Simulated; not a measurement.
# Cs on Ni(111): change of the work function

How does one ordered layer of Cs (fcc site) change the work function of Ni(111), and what dipole does each adsorbate carry?

Method: plane-wave DFT, PBE, built-in PAW.

### Step 1. The structure

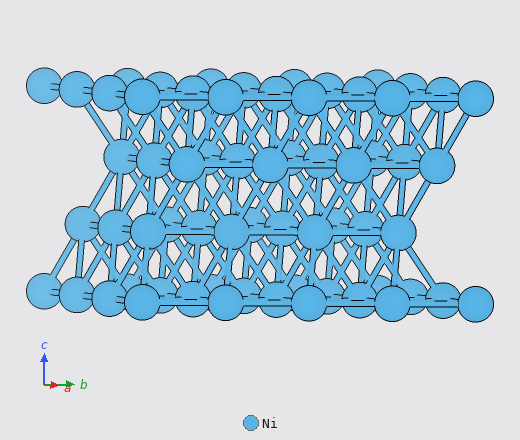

The cell as given, from the side, with the c axis up (nickel blue). 3×4×1 cells are drawn. Some periodic images of atoms are drawn too.

The cell holds 4 atoms: 4 Ni. Cell: a = 2.489 Å, b = 2.489 Å, c = 24.097 Å, α = 90.0°, β = 90.0°, γ = 60.0°. Vacuum lies along c.

### Step 2. The clean slab

The bare slab comes first, as the zero from which every change is counted. The two lowest layers are held at bulk places and the upper ones relax. The dipole correction removes the false field that a one-sided slab makes across the periodic vacuum, so each face gets a flat vacuum level of its own.

Contents of input.yaml:

```yaml
crystal:
  lattice:
    - [2.4890158698, 0.0, 0.0]
    - [1.2445079349, 2.1555509736, 0.0]
    - [0.0, 0.0, 24.0968188426]
  atoms:
    - { symbol: Ni, position: [0.0, 0.0, 0.3734932839], spin: 0.7 }
    - { symbol: Ni, position: [0.3333333333, 0.3333333333, 0.4578310946], spin: 0.7 }
    - { symbol: Ni, position: [0.6666666667, 0.6666666667, 0.5421689054], spin: 0.7 }
    - { symbol: Ni, position: [0.0, 0.0, 0.6265067161], spin: 0.7 }
magnetization:
  spin_polarized: true
kpoints:
  mp_grid: { grid: [14, 14, 1] }
hamiltonian:
  xc: pbe
scf:
  occupations: { method: fermi_dirac, width: 0.1 }
  convergence: { dr2_threshold: 1.0e-08 }
efield:
  axis: 3
  dipole_correction: true
  ramp_position: 0.97
  ramp_width: 0.06
relax:
  f_tol: 0.02
  max_steps: 60
  constraints: [{ sites: [0, 1] }]
output:
  write_potential: true
  write_density: true
  volumetric_format: npy
```

Command:

```bash
dft run input.yaml --threads 4 --pin off --max-ram 12288MiB --backend cpu --events-out ev --progress --plain --runs-dir out
```

Numbers of over 12 decimals in the logs are rounded to 6 here.

The log of the run:

```text
Engine: dft, aarch64-unknown-linux-gnu
Pseudopotentials: kind: paw
Pseudopotential: Ni, paw, valence charge 18, recommended cutoff 420 eV (normal), Ni.paw
Functional definition: PBE
  parameter kappa = 0.804
  parameter beta = 0.066725
  exchange = pbe_x(kappa = kappa, mu = beta*pi^2/3)
  correlation = pbe_c(beta = beta)
Crystal: 4 atoms, lattice volume = 129.284 Å³
Basis set: ecut = 420 eV, 2439 PW (Γ), exchange–correlation on 36×36×324 points (8 copies of the dense FFT grid, shifted against one another)
Bands: 45, of which v1, the nominal top of the filled ones, is band 36 counted from 1 (35 counted from 0)
Symmetry: 6 space group operations
k-points: 24 of 196 (time reversal used)
Non-local potential: Ni, projectors of the file, l = 0: 3, l = 1: 2, l = 2: 3, l = 3: 1
PAW form: soft (Blöchl's): semilocal exchange-correlation on the pseudo side does not see the compensation charge
PAW one-centre angular grid: Ni, 590 points (default); XC on 64 Gauss nodes
Initial density: superposition of atomic densities (neutral atoms: chi_scale 0, normalization atom)
Starting moments: Σ|m| = 2.8 μB on 4 of 4 sites
Initial wavefunctions: pseudopotential atomic-orbital guess
Functional: x = pbe(κ = 0.804, μ = 0.219515), c = pbe(β = 0.066725)
SCF iter   1: F=—  HF=-23353.951467 eV  |F-HF|=—  |Δ(HF+E_count)|=         —  Δρ=2.85e-2 (↑1.10e-2 ↓2.85e-2)  dr2=2.68e0  dr2_m=2.61e-1  M=2.977 μB ∫|m|=3.128 μB  β_m=1.00  ethr=3.10e-3  p=0.000 e·Å  D=3.58e-13 V/Å  ΔV_dip=-0.00 eV  dr2_dipole=2.68e-7  V_vac-E_F(+/−)=7.25/7.25 eV  ⟨swp⟩=11.4  Hψ=11064  notcnv=0  defer=16
Mixer restart at iter 1: flushing history
efield: sawtooth ramp at fractional position 0.9700 (set: `efield.ramp_position`, or a place that a band, a saddle search or an elastic batch's reference lends), width 0.0600; the density the first Hamiltonian is built on has a dipole p = 0.000 e·Å; the dipole correction subtracts the counter field D = 3.58e-13 V/Å, which shifts the + side's vacuum level by -0.00 eV against the − side's; the planar-averaged density in the ramp window peaks in size at 7.6e-6 e/Å³
preconditioner: auto → LDOS  [metal: Δε(μ)=0.028 eV  Ē_g=7.188 eV  σ=0.100 eV  W_gap=0.07  n_scr=18 (ndim 8)  ℏωp=20.7 eV  f_vac=0.604  D(μ)=7.98/eV (n_scr^D=102)]
spin=Collinear: LDOS preconditioning applied to the charge; magnetization (m = ρ↑ − ρ↓) channel mixes plain (no charge-response kernel on spin).
SCF iter   2: F=—  HF=-23354.536902 eV  |F-HF|=—  |Δ(HF+E_count)|=   5.85e-1  Δρ=1.19e-2 (↑1.19e-2 ↓9.64e-3)  dr2=4.67e-1  dr2_m=4.72e-3  M=2.910 μB ∫|m|=3.210 μB  β_m=0.32  ethr=3.10e-3  p=0.000 e·Å  D=1.06e-5 V/Å  ΔV_dip=-0.00 eV  dr2_dipole=4.92e-8  V_vac-E_F(+/−)=6.42/6.42 eV  ⟨swp⟩=2.6  Hψ=3776  notcnv=0  defer=43
density mixer auto → msr1: a metal under ldos (density of states about μ 3.83 of a free-electron gas's, 18 screened modes)
SCF iter   3: F=—  HF=-23355.892028 eV  |F-HF|=—  |Δ(HF+E_count)|=    1.36e0  Δρ=6.15e-3 (↑6.15e-3 ↓5.14e-3)  dr2=1.19e-1  dr2_m=4.38e-3  M=2.898 μB ∫|m|=3.229 μB  β_m=0.52  ethr=6.49e-4  p=-0.000 e·Å  D=-4.49e-7 V/Å  ΔV_dip=0.00 eV  dr2_dipole=6.74e-9  V_vac-E_F(+/−)=5.98/5.98 eV  ⟨swp⟩=3.0  Hψ=3603  notcnv=0  defer=44
SCF iter   4: F=—  HF=-23357.382694 eV  |F-HF|=—  |Δ(HF+E_count)|=         —  Δρ=6.67e-3 (↑4.31e-3 ↓6.67e-3)  dr2=1.00e-1  dr2_m=2.96e-3  M=2.797 μB ∫|m|=3.188 μB  β_m=0.52  ethr=1.66e-4  p=-0.000 e·Å  D=-2.92e-6 V/Å  ΔV_dip=0.00 eV  dr2_dipole=2.50e-10  V_vac-E_F(+/−)=5.42/5.42 eV  ⟨swp⟩=3.6  Hψ=4862  notcnv=0  defer=46
SCF iter   5: F=—  HF=-23357.643224 eV  |F-HF|=—  |Δ(HF+E_count)|=   2.61e-1  Δρ=4.67e-3 (↑1.51e-3 ↓4.67e-3)  dr2=3.11e-2  dr2_m=4.46e-3  M=2.719 μB ∫|m|=3.115 μB  β_m=0.76  ethr=1.39e-4  p=-0.000 e·Å  D=-3.64e-6 V/Å  ΔV_dip=0.00 eV  dr2_dipole=4.69e-10  V_vac-E_F(+/−)=5.24/5.24 eV  ⟨swp⟩=2.3  Hψ=3469  notcnv=0  defer=48
SCF iter   6: F=—  HF=-23357.697632 eV  |F-HF|=—  |Δ(HF+E_count)|=   5.44e-2  Δρ=2.76e-3 (↑1.29e-3 ↓2.76e-3)  dr2=1.18e-2  dr2_m=1.15e-3  M=2.657 μB ∫|m|=3.052 μB  β_m=0.84  ethr=4.33e-5  p=0.000 e·Å  D=2.88e-6 V/Å  ΔV_dip=-0.00 eV  dr2_dipole=8.36e-9  V_vac-E_F(+/−)=5.15/5.15 eV  ⟨swp⟩=2.2  Hψ=3541  notcnv=0  defer=49
SCF iter   7: F=—  HF=-23357.697929 eV  |F-HF|=—  |Δ(HF+E_count)|=   2.98e-4  Δρ=2.23e-3 (↑1.43e-3 ↓2.23e-3)  dr2=9.75e-3  dr2_m=3.94e-4  M=2.651 μB ∫|m|=3.047 μB  β_m=0.69  ethr=1.64e-5  p=-0.000 e·Å  D=-8.57e-6 V/Å  ΔV_dip=0.00 eV  dr2_dipole=2.23e-8  V_vac-E_F(+/−)=5.06/5.06 eV  ⟨swp⟩=2.5  Hψ=4469  notcnv=0  defer=56
SCF iter   8: F=—  HF=-23357.696839 eV  |F-HF|=—  |Δ(HF+E_count)|=   1.09e-3  Δρ=4.63e-4 (↑1.58e-4 ↓4.63e-4)  dr2=2.68e-4  dr2_m=3.35e-5  M=2.651 μB ∫|m|=3.048 μB  β_m=0.70  ethr=1.35e-5  p=0.000 e·Å  D=2.07e-6 V/Å  ΔV_dip=-0.00 eV  dr2_dipole=2.40e-10  V_vac-E_F(+/−)=5.09/5.09 eV  ⟨swp⟩=2.0  Hψ=3208  notcnv=0  defer=54
SCF iter   9: F=—  HF=-23357.696835 eV  |F-HF|=—  |Δ(HF+E_count)|=   4.00e-6  Δρ=8.51e-5 (↑8.51e-5 ↓7.74e-5)  dr2=2.16e-5  dr2_m=6.01e-6  M=2.652 μB ∫|m|=3.050 μB  β_m=0.64  ethr=3.72e-7  p=-0.000 e·Å  D=-4.05e-6 V/Å  ΔV_dip=0.00 eV  dr2_dipole=1.23e-9  V_vac-E_F(+/−)=5.09/5.09 eV  ⟨swp⟩=3.4  Hψ=4841  notcnv=0  defer=54
SCF iter  10: F=—  HF=-23357.696830 eV  |F-HF|=—  |Δ(HF+E_count)|=   4.86e-6  Δρ=4.34e-5 (↑4.34e-5 ↓3.18e-5)  dr2=3.73e-6  dr2_m=5.67e-7  M=2.651 μB ∫|m|=3.050 μB  β_m=0.79  ethr=3.00e-8  p=0.000 e·Å  D=2.81e-6 V/Å  ΔV_dip=-0.00 eV  dr2_dipole=4.56e-8  V_vac-E_F(+/−)=5.08/5.08 eV  ⟨swp⟩=2.0  Hψ=3088  notcnv=0  defer=54
SCF iter  11: F=—  HF=-23357.696831 eV  |F-HF|=—  |Δ(HF+E_count)|=   1.16e-6  Δρ=2.39e-5 (↑2.01e-5 ↓2.39e-5)  dr2=1.16e-6  dr2_m=1.65e-7  M=2.651 μB ∫|m|=3.051 μB  β_m=0.79  ethr=5.18e-9  p=-0.000 e·Å  D=-5.80e-6 V/Å  ΔV_dip=0.00 eV  dr2_dipole=3.00e-8  V_vac-E_F(+/−)=5.08/5.08 eV  ⟨swp⟩=2.2  Hψ=3013  notcnv=0  defer=54
SCF iter  12: F=—  HF=-23357.696832 eV  |F-HF|=—  |Δ(HF+E_count)|=   4.70e-7  Δρ=1.60e-5 (↑1.17e-5 ↓1.60e-5)  dr2=6.14e-7  dr2_m=6.59e-8  M=2.651 μB ∫|m|=3.051 μB  β_m=0.64  ethr=1.61e-9  p=0.000 e·Å  D=9.63e-6 V/Å  ΔV_dip=-0.00 eV  dr2_dipole=4.79e-8  V_vac-E_F(+/−)=5.08/5.08 eV  ⟨swp⟩=2.0  Hψ=3486  notcnv=0  defer=54
SCF iter  13: F=—  HF=-23357.696832 eV  |F-HF|=—  |Δ(HF+E_count)|=   1.15e-7  Δρ=6.86e-6 (↑4.57e-6 ↓6.86e-6)  dr2=7.69e-8  dr2_m=1.63e-8  M=2.651 μB ∫|m|=3.051 μB  β_m=0.64  ethr=8.53e-10  p=-0.000 e·Å  D=-3.20e-6 V/Å  ΔV_dip=0.00 eV  dr2_dipole=3.09e-10  V_vac-E_F(+/−)=5.08/5.08 eV  ⟨swp⟩=2.4  Hψ=3689  notcnv=0  defer=54
[...]
density mixer auto → msr1: a metal under ldos (density of states about μ 3.53 of a free-electron gas's, 18 screened modes)
SCF iter   3: F=—  HF=-23357.698720 eV  |F-HF|=—  |Δ(HF+E_count)|=   3.40e-6  Δρ=3.52e-4 (↑3.52e-4 ↓2.21e-4)  dr2=1.73e-4  dr2_m=3.61e-5  M=2.651 μB ∫|m|=3.049 μB  β_m=0.43  ethr=1.06e-6  p=0.001 e·Å  D=1.02e-3 V/Å  ΔV_dip=-0.02 eV  dr2_dipole=3.27e-5  V_vac-E_F(+/−)=5.05/5.08 eV  ⟨swp⟩=1.8  Hψ=2754  notcnv=0  defer=59
SCF iter   4: F=—  HF=-23357.698767 eV  |F-HF|=—  |Δ(HF+E_count)|=   4.68e-5  Δρ=1.69e-4 (↑1.69e-4 ↓1.46e-4)  dr2=3.30e-5  dr2_m=1.78e-5  M=2.650 μB ∫|m|=3.048 μB  β_m=0.46  ethr=2.41e-7  p=0.001 e·Å  D=7.87e-4 V/Å  ΔV_dip=-0.02 eV  dr2_dipole=2.00e-7  V_vac-E_F(+/−)=5.06/5.08 eV  ⟨swp⟩=1.5  Hψ=2432  notcnv=0  defer=59
SCF iter   5: F=—  HF=-23357.698781 eV  |F-HF|=—  |Δ(HF+E_count)|=   1.43e-5  Δρ=7.07e-5 (↑5.42e-5 ↓7.07e-5)  dr2=4.46e-6  dr2_m=4.09e-6  M=2.649 μB ∫|m|=3.047 μB  β_m=0.65  ethr=4.58e-8  p=0.000 e·Å  D=5.53e-4 V/Å  ΔV_dip=-0.01 eV  dr2_dipole=9.37e-7  V_vac-E_F(+/−)=5.07/5.08 eV  ⟨swp⟩=2.1  Hψ=3732  notcnv=0  defer=59
SCF iter   6: F=—  HF=-23357.698788 eV  |F-HF|=—  |Δ(HF+E_count)|=   6.35e-6  Δρ=4.67e-5 (↑4.47e-5 ↓4.67e-5)  dr2=6.49e-6  dr2_m=6.28e-7  M=2.648 μB ∫|m|=3.046 μB  β_m=0.58  ethr=6.20e-9  p=0.000 e·Å  D=4.05e-4 V/Å  ΔV_dip=-0.01 eV  dr2_dipole=1.03e-7  V_vac-E_F(+/−)=5.07/5.08 eV  ⟨swp⟩=3.0  Hψ=4471  notcnv=0  defer=59
SCF iter   7: F=—  HF=-23357.698787 eV  |F-HF|=—  |Δ(HF+E_count)|=   2.13e-7  Δρ=2.57e-5 (↑2.57e-5 ↓1.30e-5)  dr2=2.83e-6  dr2_m=2.07e-7  M=2.648 μB ∫|m|=3.046 μB  β_m=0.52  ethr=6.20e-9  p=0.000 e·Å  D=3.38e-4 V/Å  ΔV_dip=-0.01 eV  dr2_dipole=1.00e-6  V_vac-E_F(+/−)=5.07/5.08 eV  ⟨swp⟩=2.2  Hψ=3796  notcnv=0  defer=59
SCF iter   8: F=—  HF=-23357.698787 eV  |F-HF|=—  |Δ(HF+E_count)|=   2.08e-7  Δρ=1.12e-5 (↑8.71e-6 ↓1.12e-5)  dr2=8.43e-8  dr2_m=1.05e-7  M=2.648 μB ∫|m|=3.046 μB  β_m=0.76  ethr=3.93e-9  p=0.000 e·Å  D=3.54e-4 V/Å  ΔV_dip=-0.01 eV  dr2_dipole=2.00e-8  V_vac-E_F(+/−)=5.07/5.08 eV  ⟨swp⟩=2.5  Hψ=3032  notcnv=0  defer=59
SCF iter   9: F=—  HF=-23357.698787 eV  |F-HF|=—  |Δ(HF+E_count)|=   2.14e-7  Δρ=7.71e-6 (↑4.51e-6 ↓7.71e-6)  dr2=2.79e-7  dr2_m=1.08e-8  M=2.648 μB ∫|m|=3.046 μB  β_m=0.76  ethr=1.17e-10  p=0.000 e·Å  D=3.53e-4 V/Å  ΔV_dip=-0.01 eV  dr2_dipole=2.65e-8  V_vac-E_F(+/−)=5.07/5.08 eV  ⟨swp⟩=3.4  Hψ=4803  notcnv=0  defer=59
SCF iter  10: F=—  HF=-23357.698787 eV  |F-HF|=—  |Δ(HF+E_count)|=   2.90e-8  Δρ=3.26e-6 (↑1.81e-6 ↓3.26e-6)  dr2=2.13e-8  dr2_m=2.54e-9  M=2.648 μB ∫|m|=3.045 μB  β_m=0.67  ethr=1.17e-10  p=0.000 e·Å  D=3.52e-4 V/Å  ΔV_dip=-0.01 eV  dr2_dipole=8.48e-10  V_vac-E_F(+/−)=5.07/5.08 eV  ⟨swp⟩=2.3  Hψ=3664  notcnv=0  defer=59
SCF iter  11: F=—  HF=-23357.698787 eV  |F-HF|=—  |Δ(HF+E_count)|=   2.86e-9  Δρ=1.20e-6 (↑1.20e-6 ↓1.14e-6)  dr2=3.22e-9  dr2_m=5.02e-10  M=2.648 μB ∫|m|=3.045 μB  β_m=0.62  ethr=2.96e-11  p=0.000 e·Å  D=3.51e-4 V/Å  ΔV_dip=-0.01 eV  dr2_dipole=2.06e-10  V_vac-E_F(+/−)=5.07/5.08 eV  ⟨swp⟩=2.1  Hψ=3249  notcnv=0  defer=59
SCF iter  12: F=—  HF=-23357.698787 eV  |F-HF|=—  |Δ(HF+E_count)|=  5.89e-10  Δρ=6.71e-7 (↑6.71e-7 ↓3.36e-7)  dr2=9.99e-10  dr2_m=2.48e-10  M=2.648 μB ∫|m|=3.045 μB  β_m=0.72  ethr=4.47e-12  p=0.000 e·Å  D=3.52e-4 V/Å  ΔV_dip=-0.01 eV  dr2_dipole=8.88e-11  V_vac-E_F(+/−)=5.07/5.08 eV  ⟨swp⟩=2.0  Hψ=3086  notcnv=0  defer=59
SCF iter  13: F=—  HF=-23357.698787 eV  |F-HF|=—  |Δ(HF+E_count)|=  9.71e-10  Δρ=1.80e-6 (↑4.06e-7 ↓1.80e-6)  dr2=1.32e-8  dr2_m=1.04e-9  M=2.648 μB ∫|m|=3.045 μB  β_m=0.68  ethr=1.39e-12  p=0.000 e·Å  D=3.53e-4 V/Å  ΔV_dip=-0.01 eV  dr2_dipole=3.02e-9  V_vac-E_F(+/−)=5.07/5.08 eV  ⟨swp⟩=2.1  Hψ=3229  notcnv=0  defer=59
SCF iter  14: F=-23357.698787 eV  HF=-23357.698787 eV  |F-HF|=6.43e-9  |Δ(HF+E_count)|=  4.37e-11  Δρ=8.49e-7 (↑2.72e-7 ↓8.49e-7)  dr2=5.26e-9  dr2_m=1.17e-10  M=2.648 μB ∫|m|=3.045 μB  ethr=1.39e-12  p=0.000 e·Å  D=3.54e-4 V/Å  ΔV_dip=-0.01 eV  dr2_dipole=1.76e-9  V_vac-E_F(+/−)=5.07/5.08 eV  ⟨swp⟩=6.1  Hψ=12994  notcnv=0
SCF 3 converged in 14 iterations: F = -23357.698787 eV  dr2 = 5.26e-9
relax step   3: F+E_penalty+E_count = -23357.69878746 eV  Δ(F+E_penalty+E_count) = -6.585e-4 eV  max|allowed force component| = 2.327e-3 eV/Å  Δτ_max = 0.0186 Å  (14 SCF iters, accepted)
NSCF: frozen V_eff on 24 k-points
the band table was solved once a step of the walk had ended and its energy, with any forces and stress, was formed, with the checks that follow a solve (11863 applications of the Hamiltonian). They found nothing against the state; the energy, forces and stress were not computed again (output.eigenvalues in the input reference)
WARN: The output density's exchange-correlation potential varies sharply where the density is thin. Do not read a vacuum level from v_tot or v_xc, or from such a field of the output density. On a cell that repeats whose density bears no net charge and no dipole along the vacuum's axis use v_es (v_loc + v_h of the components); under efield.dipole_correction with no amplitude use v_es + v_field, which holds any externa [...]
SCF converged after 14 iterations
Magnetization: 2.6476 μB (37.3238 up, 34.6762 down)
Absolute magnetization: 3.0485 μB (∫|ρ↑−ρ↓|, with the PAW one-centre terms)
Spin contamination: 0.0394 ħ² per cell (⟨S²⟩ above its minimum at these occupations)
Per-site moments (μB) at R_I (Å): [(0.700344, 1.026719), (0.705553, 1.024513), (0.706676, 1.018005), (0.701899, 1.018005)]
Free energy (F): -23357.698787 eV
Harris-Foulkes:  -23357.698787 eV  (|F-HF|=6.43e-9)
Internal energy: -23357.465081 eV  (E = F + TS)
E sigma→0 (E₀):  -23357.581934 eV
Entropy (-TS):   -0.233707 eV (-58.427 meV/atom)
Fermi energy:    2.806513 eV
Dipole field:    D = 0.000424 V/Å  (p = 0.000303 e·Å, saw-weighted, corrected)
Work function:   Φ+ = 5.0736 eV   Φ− = 5.0838 eV
Levels:          The Fermi level and band energies are counted from a zero that moves with the ramp; work functions are not
--- Per-component energies (eV) ---
  E_band       = -2233.166172
  E_kinetic    = 1126.080838
  E_local      = -172522.507101  (includes V_loc(G=0)·N_el)
  E_nonlocal   = 2547.378436
  E_hartree    = 84578.645040
  E_xc         = -336.323427
  E_vxc        = -433.414994  (∫ρ·V_xc dr)
  E_paw        = -6522.791320  (= ΣΔE_a)
  E_vpaw       = -2107.992039  (= ΣTr[D̂ρ^β])
  E_aug_tail   = 0.002093  (compensation charges beyond the density's cutoff)
  E_efield     = 0.000000  (sawtooth field / dipole correction)
  E_vefield    = 0.000298  (∫n·V_field dr)
  E_ewald      = 67772.050359
  E_smearing   = -0.233707  (= −TS)
  E_closure    = 0.000000  (closes the sum)
  Σ components = -23357.698787   (vs F -23357.698787, Δ=0.00e0)
--- Forces (eV/Å), atoms counted from 1 ---
  atom   1  Ni    -0.00000000    -0.00000000     0.13755120
  atom   2  Ni    -0.00000000     0.00000000    -0.13840425
  atom   3  Ni     0.00000000    -0.00000000    -0.00149752
  atom   4  Ni     0.00000000     0.00000000     0.00232721
  max |Σ_I F_I| component: 2.34e-5 eV/Å
--- Band table (eV; the first three rows and the last of 48) ---
  k-point 0 ↑: bands = [... 32 lower, 1.5022, 1.6487, 1.6487, 2.0184, 2.0184, 2.1286, 2.1794, 2.1794, ... 5 higher]
  k-point 1 ↑: bands = [... 32 lower, 1.4557, 1.5677, 1.6626, 1.7385, 1.8502, 2.0166, 2.1824, 2.6865, ... 5 higher]
  k-point 2 ↑: bands = [... 32 lower, 1.2710, 1.3926, 1.5085, 1.6714, 2.0117, 2.0714, 2.1896, 3.3971, ... 5 higher]
  k-point 23 ↓: bands = [... 32 lower, 2.7302, 2.8465, 2.9036, 2.9447, 7.1748, 7.5194, 8.0700, 8.6853, ... 5 higher]
--- Relaxed structure (3 steps of the walk, 3 accepted, 0 SCFs on fresh bases) ---
  F+E_penalty+E_count = -23357.69878746 eV   max|allowed force component| = 2.327e-3 eV/Å
  atoms:
    - { symbol: Ni, position: [0.0, 0.0, 0.373493] }
    - { symbol: Ni, position: [0.333333, 0.333333, 0.4578310946] }
    - { symbol: Ni, position: [0.666667, 0.666667, 0.541897] }
    - { symbol: Ni, position: [0, 0, 0.625159] }
```

Elapsed: 36 s, on 4 threads of Arm Neoverse V1, shared host; peak memory 0.55 GiB.

Relaxation path:

```tsv
step	energy less that of the first step (eV)	largest force component (eV/Å)
1	0.0000	0.1401
2	-0.0013	0.0830
3	-0.0020	0.0023
```

Forces are held to the 6 operations that the run works with; a distortion that breaks them can't arise in this run.

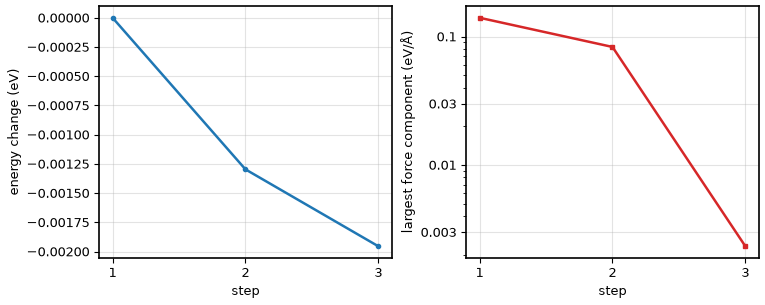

Energy and largest force along the relaxation.

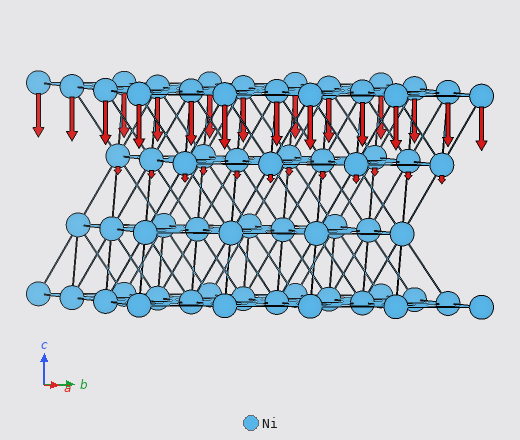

Displacements in the relaxation, exaggerated; the longest in the cell stands for 0.03 Å. 3×4×1 cells are drawn. Some periodic images of atoms are drawn too.

The atoms that moved most (Å):

```tsv
atom	dx	dy	dz	length
Ni4	0.000	0.000	-0.032	0.032
Ni3	0.000	0.000	-0.007	0.007
```

The relaxed structure:

```cif
data_structure
_symmetry_space_group_name_H-M 'P 1'
_symmetry_Int_Tables_number 1
_cell_length_a 2.4890
_cell_length_b 2.4890
_cell_length_c 24.0968
_cell_angle_alpha 90.000
_cell_angle_beta 90.000
_cell_angle_gamma 60.000
_cell_volume 129.28
loop_
_atom_site_label
_atom_site_type_symbol
_atom_site_fract_x
_atom_site_fract_y
_atom_site_fract_z
_atom_site_occupancy
Ni1 Ni 0.00000 0.00000 0.37349 1
Ni2 Ni 0.33333 0.33333 0.45783 1
Ni3 Ni 0.66667 0.66667 0.54190 1
Ni4 Ni 0.00000 0.00000 0.62516 1
```

This step gave:

* energy at zero smearing: -23357.5819 eV
* total moment: 2.648 μB
* site moments: 0.7003, 0.7056, 0.7067, 0.7019 μB
* work function, upper face: 5.074 eV
* dipole along the normal: 3.03e-4 e·Å

Running mean over 2.032 Å of the planar mean; the ramp of the sawtooth is left out. Table of electron's electrostatic potential energy less the Fermi level by z:

```tsv
z (Å)	electron's electrostatic potential energy less the Fermi level (eV)
3	5.08
4	5.08
5	5.08
6	5.03
7	4.40
8	-3.19
9	-10.0
10	-10.3
11	-10.4
12	-10.5
13	-10.4
14	-10.6
15	-10.2
16	-3.99
17	4.26
18	5.02
19	5.07
20	5.07
21	5.07
```

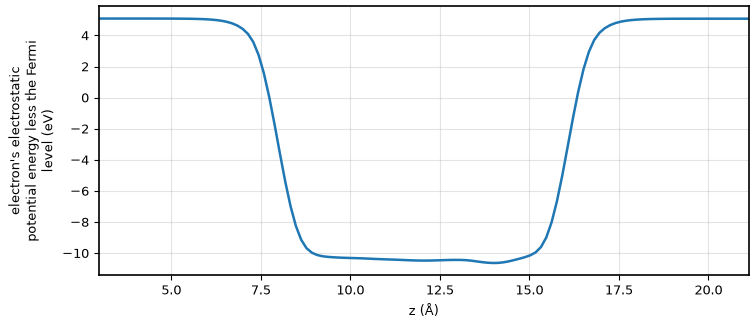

Electron's electrostatic potential energy less the Fermi level against z.

(Continued in part 2 of 6.)

[Logs are printed without paths, hosts, clocks, repeated set-up lines and the standing remarks that a program may print on its own settings, such as how far it seeks lower states.]

[Hosts, paths, dates, database ids (printed as entryN), source tags and the programs' standing remarks are cut or masked in the printed files.]

[Maps of the electrostatic potential energy from the program leave out the sawtooth potential of an applied field or a dipole correction, so their vacuum need not be flat; planar profiles and work functions include it.]
